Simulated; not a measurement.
Run report: Rh, geometry relaxation (part 2 of 2)

The same run, continued: Rh (Pm-3n, 8 atoms in the cell); DFT, PBEsol, plane waves (420 eV) with PAW, scalar-relativistic, no spin polarisation; cutoff 420 eV, 6×6×6 k-mesh, Fermi–Dirac smearing of 0.1 eV. The structure was built on a prototype by a generator; it need not be a known phase.

Geometry of the input (Å; fractional positions):
```
4.7916  0.0000  0.0000
0.0000  4.7916  0.0000
0.0000  0.0000  4.7916
Rh 0.0000  0.0000  0.0000
Rh 0.5000  0.5000  0.5000
Rh 0.2500  0.0000  0.5000
Rh 0.7500  0.0000  0.5000
Rh 0.5000  0.2500  0.0000
Rh 0.5000  0.7500  0.0000
Rh 0.0000  0.5000  0.2500
Rh 0.0000  0.5000  0.7500
```

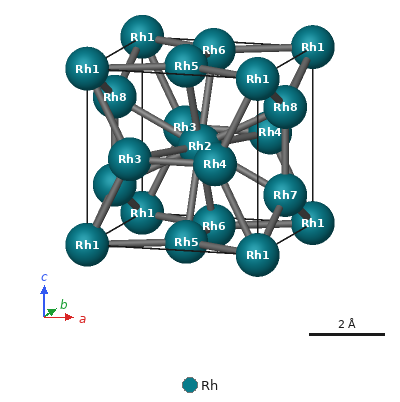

Figure 1. The geometry at step 3 of the log (ball-and-stick view of the cell of the calculation, seen slightly off an axis; atoms are numbered from 1 in the order of the input).

## The program's output, continued
```
SCF iter   1: F=—  HF=-50707.601468 eV  |F-HF|=—  |Δ(HF+E_count)|=         —  Δρ=6.09e-5  dr2=3.23e-7  ethr=1.31e-7  ⟨swp⟩=3.0  Hψ=9182  notcnv=0
SCF iter   2: F=—  HF=-50707.601457 eV  |F-HF|=—  |Δ(HF+E_count)|=   1.13e-5  Δρ=3.00e-5  dr2=6.08e-8  ethr=2.37e-10  ⟨swp⟩=2.0  Hψ=2979  notcnv=0
SCF iter   3: F=—  HF=-50707.601457 eV  |F-HF|=—  |Δ(HF+E_count)|=   3.53e-7  Δρ=4.65e-6  dr2=2.37e-9  ethr=4.47e-11  ⟨swp⟩=2.5  Hψ=2990  notcnv=0
iter 4 did not close the SCF: its close was put off for the readings that it lacked (scf_convergence_deferred on its scf_iter line)
SCF iter   4: F=-50707.601457 eV  HF=-50707.601457 eV  |F-HF|=1.46e-11  |Δ(HF+E_count)|=   7.79e-9  Δρ=4.43e-7  dr2=4.67e-11  ethr=1.74e-12  ⟨swp⟩=2.2  Hψ=3005  notcnv=0
iter 5 did not close the SCF: its close was put off for the readings that it lacked (scf_convergence_deferred on its scf_iter line)
SCF iter   5: F=-50707.601457 eV  HF=-50707.601457 eV  |F-HF|=1.46e-11  |Δ(HF+E_count)|=  2.91e-11  Δρ=1.56e-7  dr2=5.23e-12  ethr=1.00e-12  ⟨swp⟩=1.0  Hψ=1640  notcnv=0
iter 6 did not close the SCF: its close was put off for the readings that it lacked (scf_convergence_deferred on its scf_iter line)
SCF iter   6: F=-50707.601457 eV  HF=-50707.601457 eV  |F-HF|=1.46e-11  |Δ(HF+E_count)|=    0.00e0  Δρ=3.37e-8  dr2=6.00e-13  ethr=1.00e-12  ⟨swp⟩=1.0  Hψ=1640  notcnv=0
iter 7 did not close the SCF: its close was put off for the readings that it lacked (scf_convergence_deferred on its scf_iter line)
SCF iter   7: F=-50707.601457 eV  HF=-50707.601457 eV  |F-HF|=7.28e-12  |Δ(HF+E_count)|=  7.28e-12  Δρ=1.03e-8  dr2=8.38e-14  ethr=1.00e-12  ⟨swp⟩=1.0  Hψ=1640  notcnv=0
SCF iter   8: F=-50707.601457 eV  HF=-50707.601457 eV  |F-HF|=1.46e-11  |Δ(HF+E_count)|=  2.18e-11  Δρ=8.44e-10  dr2=6.26e-16  ethr=1.00e-12  ⟨swp⟩=2.1  Hψ=4622  notcnv=0
SCF 5 converged in 8 iterations: F = -50707.601457 eV  dr2 = 6.26e-16
  greatest PAW one-centre occupation: 1.000 electrons in one spin orbital (limit 2), on the Rh atom at site 0 (counted from 0), in its partial waves of l = 0
relax step   5: F+E_penalty+E_count = -50707.60145702 eV  Δ(F+E_penalty+E_count) = -1.257e-3 eV  max|allowed force component| = 3.036e-17 eV/Å  Δτ_max = 0.0000 Å  P = -0.002 GPa  Ω = 111.971 Å³  stress off target by 2.41e-3 GPa  SCF on the basis re-selected at this cell (its energy is not comparable with the rows above)  (8 SCF iters)
basis re-selected at this cell: Δ(F+E_penalty+E_count) = -1.257e-3 eV, ΔP = -0.004 GPa vs the last step (what re-selecting the basis moved, of the pressure what is left beyond the Pulay correction that the steps carried, after the strain that the cell walked since its last selection, with what the two solves' SCF thresholds leave and, on support functions, any second-order correction that the steps lacked; it is no measure of the basis error at this ecutwfc). This SCF's stress stands 2.41e-3 GPa from its target on what of the cell is left free (relax.cell.stress_tol is 5.00e-2 GPa) and its largest allowed force component is 3.04e-17 eV/Å (relax.f_tol is 1.00e-2 eV/Å): within both
SCF converged after 8 iterations
Free energy (F): -50707.601457 eV
Harris-Foulkes:  -50707.601457 eV  (|F-HF|=1.46e-11)
Internal energy: -50707.110148 eV  (E = F + TS)
E sigma→0 (E₀):  -50707.355802 eV
Entropy (-TS):   -0.491309 eV (-61.414 meV/atom)
Fermi energy:    21.765693 eV
--- Per-component energies (eV) ---
  E_band       = -752.408860
  E_kinetic    = 4588.389556
  E_local      = -12788.465812  (includes V_loc(G=0)·N_el)
  E_nonlocal   = 2858.129144
  E_hartree    = 4494.267377
  E_xc         = -1763.258304
  E_vxc        = -2221.523436  (∫ρ·V_xc dr)
  E_paw        = -28193.613865  (= ΣΔE_a)
  E_vpaw       = -2177.479695  (= ΣTr[D̂ρ^β])
  E_aug_tail   = 0.006628  (compensation charges beyond the density's cutoff)
  E_ewald      = -19904.774469
  E_core_change = 2.209598  (= ΣΔE_core)
  E_smearing   = -0.491309  (= −TS)
  E_closure    = -0.000000  (closes the sum)
  Σ components = -50707.601457   (vs F -50707.601457, Δ=0.00e0)
--- Forces (eV/Å), atoms counted from 1 ---
  atom   1  Rh     0.00000000    -0.00000000     0.00000000
  atom   2  Rh     0.00000000     0.00000000     0.00000000
  atom   3  Rh     0.00000000    -0.00000000    -0.00000000
  atom   4  Rh     0.00000000     0.00000000     0.00000000
  atom   5  Rh     0.00000000    -0.00000000    -0.00000000
  atom   6  Rh    -0.00000000    -0.00000000     0.00000000
  atom   7  Rh     0.00000000     0.00000000    -0.00000000
  atom   8  Rh    -0.00000000    -0.00000000     0.00000000
  max |Σ_I F_I| component: 1.97e-17 eV/Å
--- Stress (GPa, compression-positive) ---
       -0.002411       0.000000       0.000000
        0.000000      -0.002411      -0.000000
        0.000000      -0.000000      -0.002411
  P = ⅓ Tr σ = -0.0024 GPa (-0.024 kbar)
--- Band table (eV; the first three rows and the last of 20) ---
  k-point 0: bands = ["-56.9662", "-56.9008", "-56.8715", "-56.8715", "-56.8388", "-56.7384", "-56.7384", "-56.7384", "-25.5594", "-25.5594", "-25.4812", "-25.0303", "-25.0303", "-25.0303", "-24.9180", "-24.9180", "-24.9180", "-24.5791", "-24.5791", "-24.5791", "-24.5551", "-24.5551", "-24.5551", "-24.5249", "-24.5249", "-24.5249", "-24.5032", "-24.5032", "-24.5032", "-24.4131", "-24.4131", "-24.4131", "13.8259", "15.5950", "15.5950", "16.4804", "16.4804", "16.4804", "16.5327", "16.9297", "17.3645", "17.3645", "17.3645", "17.6366", "17.6366", "17.6366", "17.9940", "18.1883", "18.1883", "18.3468", "18.3468", "19.1712", "19.1712", "19.1712", "19.6313", "19.6313", "19.6313", "20.4621", "20.4621", "20.4621", "20.6182", "20.6182", "20.6182", "20.9206", "20.9206", "21.4483", "21.4483", "22.0002", "22.0002", "22.0002", "22.4218", "22.4218", "22.4218", "24.8287", "24.8287", "24.8287", "26.6496", "26.6496", "27.1196", "31.8829", "31.8829", "31.8829"]
  k-point 1: bands = ["-56.9604", "-56.9019", "-56.8726", "-56.8656", "-56.8396", "-56.7474", "-56.7384", "-56.7384", "-25.5619", "-25.5331", "-25.4463", "-25.0268", "-25.0268", "-24.9959", "-24.9275", "-24.9275", "-24.8921", "-24.5915", "-24.5915", "-24.5755", "-24.5723", "-24.5563", "-24.5563", "-24.5499", "-24.5286", "-24.5070", "-24.5070", "-24.4994", "-24.4994", "-24.4767", "-24.4152", "-24.4152", "14.0550", "15.5391", "15.7990", "16.2299", "16.5283", "16.5283", "16.6083", "17.1941", "17.2477", "17.2477", "17.2485", "17.3851", "17.7679", "17.7679", "17.8868", "18.2058", "18.3458", "18.4365", "18.6162", "18.8509", "18.8509", "19.3747", "19.3957", "19.8166", "19.8166", "20.0543", "20.3987", "20.3987", "20.4500", "20.8253", "20.8253", "20.9036", "21.3034", "21.3532", "21.5552", "22.0907", "22.0907", "22.1141", "22.2635", "22.2635", "22.4304", "23.4028", "24.9592", "24.9592", "26.4157", "26.7686", "28.4349", "30.3836", "30.6020", "30.6020"]
  k-point 2: bands = ["-56.9451", "-56.9095", "-56.8713", "-56.8589", "-56.8314", "-56.7717", "-56.7384", "-56.7384", "-25.5631", "-25.5383", "-25.2682", "-25.0204", "-25.0204", "-24.9432", "-24.9432", "-24.9042", "-24.8376", "-24.7180", "-24.6205", "-24.6205", "-24.6193", "-24.5956", "-24.5656", "-24.5385", "-24.5381", "-24.5381", "-24.4982", "-24.4982", "-24.4829", "-24.4829", "-24.4199", "-24.4199", "14.6745", "15.4638", "15.9987", "16.0700", "16.6308", "16.6323", "16.6323", "17.0437", "17.0558", "17.0558", "17.1626", "17.4460", "17.7008", "17.9312", "17.9312", "18.3835", "18.5363", "18.5897", "18.7915", "18.7915", "19.0000", "19.1440", "19.5843", "19.6344", "19.6344", "19.8094", "20.1838", "20.1838", "20.4098", "20.9790", "21.0727", "21.1197", "21.2099", "21.2099", "21.5767", "21.8609", "21.8609", "21.9989", "22.2806", "22.4325", "22.6422", "22.6422", "25.1381", "25.1381", "25.9475", "26.4016", "29.2050", "29.2050", "29.3112", "29.4740"]
  k-point 19: bands = ["-56.9009", "-56.9009", "-56.8108", "-56.8108", "-56.8108", "-56.8108", "-56.8108", "-56.8108", "-25.0795", "-25.0795", "-25.0795", "-25.0795", "-25.0795", "-25.0795", "-24.7891", "-24.7891", "-24.7891", "-24.7891", "-24.7891", "-24.7891", "-24.7238", "-24.7238", "-24.5617", "-24.5617", "-24.5617", "-24.5617", "-24.5595", "-24.5595", "-24.5595", "-24.5595", "-24.5595", "-24.5595", "16.5093", "16.5093", "16.5093", "16.5093", "16.5093", "16.5093", "17.1627", "17.1627", "17.1627", "17.1627", "17.2641", "17.2641", "18.1540", "18.1540", "18.1540", "18.1540", "18.1540", "18.1540", "18.9039", "18.9039", "18.9039", "18.9039", "18.9039", "18.9039", "20.2814", "20.2814", "20.2814", "20.2814", "20.2814", "20.2814", "21.6753", "21.6753", "21.6753", "21.6753", "21.6753", "21.6753", "21.8220", "21.8220", "21.8220", "21.8220", "23.3512", "23.3512", "23.3512", "23.3512", "23.3512", "23.3512", "23.5316", "23.5316", "35.3336", "35.3336"]
--- Relaxed structure (4 steps of the walk, 4 accepted, 1 SCFs on fresh bases) ---
  F+E_penalty+E_count = -50707.60145702 eV   max|allowed force component| = 3.036e-17 eV/Å   (the final SCF, on the basis selected at the relaxed cell)
  cell:  # Å, volume = 111.9709 Å³
    - [4.819867150139389, 4.935195482492291e-34, 2.5879683627703486e-34]
    - [4.935195482492291e-34, 4.819867150139389, -9.62964972193618e-35]
    - [2.5879683627703486e-34, -9.62964972193618e-35, 4.819867150139389]
  atoms:
    - { symbol: Rh, position: [4.37003247292097e-36, -1.2429733081661444e-36, -9.158750691750539e-37] }
    - { symbol: Rh, position: [0.5, 0.5, 0.5] }
    - { symbol: Rh, position: [0.25, -1.0035373972246662e-35, 0.5] }
    - { symbol: Rh, position: [0.75, 2.6808971667709787e-35, 0.5] }
    - { symbol: Rh, position: [0.5, 0.25, 1.3083929559643926e-37] }
    - { symbol: Rh, position: [0.5, 0.75, 1.3083929559643792e-37] }
    - { symbol: Rh, position: [2.695289489286593e-36, 0.5, 0.25] }
    - { symbol: Rh, position: [4.370032472920969e-36, 0.5, 0.75] }
```

## Trajectory as extended XYZ (Å, eV, eV/Å), 5 frames, from step=1 to step=5
```
8
Lattice="4.7916 0.0000 0.0000 0.0000 4.7916 0.0000 0.0000 0.0000 4.7916" Properties=species:S:1:pos:R:3:forces:R:3 step=1 energy=-50707.57173 pressure_GPa=4.95
Rh    0.0000    0.0000    0.0000    0.0000   0.0000   0.0000
Rh    2.3958    2.3958    2.3958    0.0000   0.0000   0.0000
Rh    1.1979    0.0000    2.3958    0.0000   0.0000   0.0000
Rh    3.5937    0.0000    2.3958    0.0000   0.0000   0.0000
Rh    2.3958    1.1979    0.0000    0.0000   0.0000   0.0000
Rh    2.3958    3.5937    0.0000    0.0000   0.0000   0.0000
Rh    0.0000    2.3958    1.1979    0.0000   0.0000   0.0000
Rh    0.0000    2.3958    3.5937    0.0000   0.0000   0.0000
8
Lattice="4.8442 0.0000 0.0000 0.0000 4.8442 0.0000 0.0000 0.0000 4.8442" Properties=species:S:1:pos:R:3:forces:R:3 step=2 energy=-50707.57807 pressure_GPa=-3.90
Rh    0.0000    0.0000    0.0000    0.0000   0.0000   0.0000
Rh    2.4221    2.4221    2.4221    0.0000   0.0000   0.0000
Rh    1.2110    0.0000    2.4221    0.0000   0.0000   0.0000
Rh    3.6332    0.0000    2.4221    0.0000   0.0000   0.0000
Rh    2.4221    1.2110    0.0000    0.0000   0.0000   0.0000
Rh    2.4221    3.6332    0.0000    0.0000   0.0000   0.0000
Rh    0.0000    2.4221    1.2110    0.0000   0.0000   0.0000
Rh    0.0000    2.4221    3.6332    0.0000   0.0000   0.0000
8
Lattice="4.8207 0.0000 0.0000 0.0000 4.8207 0.0000 0.0000 0.0000 4.8207" Properties=species:S:1:pos:R:3:forces:R:3 step=3 energy=-50707.60013 pressure_GPa=-0.15
Rh    0.0000    0.0000    0.0000    0.0000   0.0000   0.0000
Rh    2.4104    2.4104    2.4104    0.0000   0.0000   0.0000
Rh    1.2052    0.0000    2.4104    0.0000   0.0000   0.0000
Rh    3.6156    0.0000    2.4104    0.0000   0.0000   0.0000
Rh    2.4104    1.2052    0.0000    0.0000   0.0000   0.0000
Rh    2.4104    3.6156    0.0000    0.0000   0.0000   0.0000
Rh    0.0000    2.4104    1.2052    0.0000   0.0000   0.0000
Rh    0.0000    2.4104    3.6156    0.0000   0.0000   0.0000
8
Lattice="4.8199 0.0000 0.0000 0.0000 4.8199 0.0000 0.0000 0.0000 4.8199" Properties=species:S:1:pos:R:3:forces:R:3 step=4 energy=-50707.60020 pressure_GPa=0.00
Rh    0.0000    0.0000    0.0000    0.0000   0.0000   0.0000
Rh    2.4099    2.4099    2.4099    0.0000   0.0000   0.0000
Rh    1.2050    0.0000    2.4099    0.0000   0.0000   0.0000
Rh    3.6149    0.0000    2.4099    0.0000   0.0000   0.0000
Rh    2.4099    1.2050    0.0000    0.0000   0.0000   0.0000
Rh    2.4099    3.6149    0.0000    0.0000   0.0000   0.0000
Rh    0.0000    2.4099    1.2050    0.0000   0.0000   0.0000
Rh    0.0000    2.4099    3.6149    0.0000   0.0000   0.0000
8
Lattice="4.8199 0.0000 0.0000 0.0000 4.8199 0.0000 0.0000 0.0000 4.8199" Properties=species:S:1:pos:R:3:forces:R:3 step=5 energy=-50707.60146 pressure_GPa=-0.00
Rh    0.0000    0.0000    0.0000    0.0000   0.0000   0.0000
Rh    2.4099    2.4099    2.4099    0.0000   0.0000   0.0000
Rh    1.2050    0.0000    2.4099    0.0000   0.0000   0.0000
Rh    3.6149    0.0000    2.4099    0.0000   0.0000   0.0000
Rh    2.4099    1.2050    0.0000    0.0000   0.0000   0.0000
Rh    2.4099    3.6149    0.0000    0.0000   0.0000   0.0000
Rh    0.0000    2.4099    1.2050    0.0000   0.0000   0.0000
Rh    0.0000    2.4099    3.6149    0.0000   0.0000   0.0000
```

## Results in brief

| quantity | value |
| --- | --- |
| outcome | converged |
| space group (tolerance 0.01 Å) | Pm-3n (223) |
| electrons treated | 136 |
| free energy | −50707.6015 eV |
| Fermi energy | 21.766 eV |
| pressure | 0.00 GPa |
| final volume | 111.97 Å³ |
| largest force (length of the vector) at the end | under 0.001 eV/Å |
| final cell | a = 4.820 Å, b = 4.820 Å, c = 4.820 Å, α = 90.00°, β = 90.00°, γ = 90.00° |
| hardware | 4 threads of Arm Neoverse V1, 24 GiB of memory available, shared host |
| wall time | 16 s (CPU time 61 s) |
| peak memory | 0.55 GiB |

## Remarks

Warnings of the run: the PAW datasets were made with another functional.
